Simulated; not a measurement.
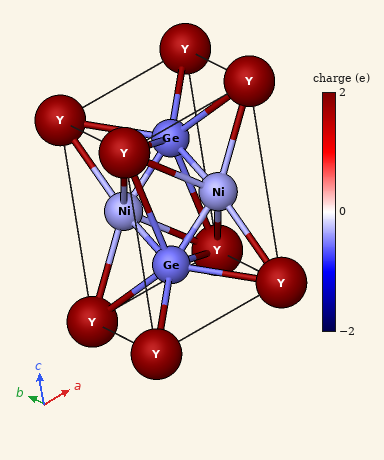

A ball-and-stick rendering, viewed slightly off an axis. The parallelepiped is the simulation cell. The atoms of this YNi₂Ge₂ cell are coloured by their Bader charge.

Computational set-up: unnamed code, DFT, PAW plane waves, r2SCAN, plane waves to 500 eV, the zone sampled with 9×9×9 points, Gaussian smearing of 0.18 eV, no spin polarisation (a spin-restricted run, not always the ground state).

Who donates electrons here and who accepts them?

Answer. Most positive: Y; most negative: Ge. Charges: about Y +1.8 e; Ni -0.3 e; Ge -0.5 e.

The structure is a generated cell, made by putting these elements into a known structure type (the compound may or may not exist in this form); no relaxation was done. It was the input of a calculation with the program.

At this level of theory the cell isn't at rest (stretched, at -6 GPa and force components up to 1.1 eV/Å), so its distances can differ from those at equilibrium, the more so the softer the solid.

Timing: the run behind this (5 atoms in its input) took 63 s of wall time on one thread (processor not recorded). The program was a development build.
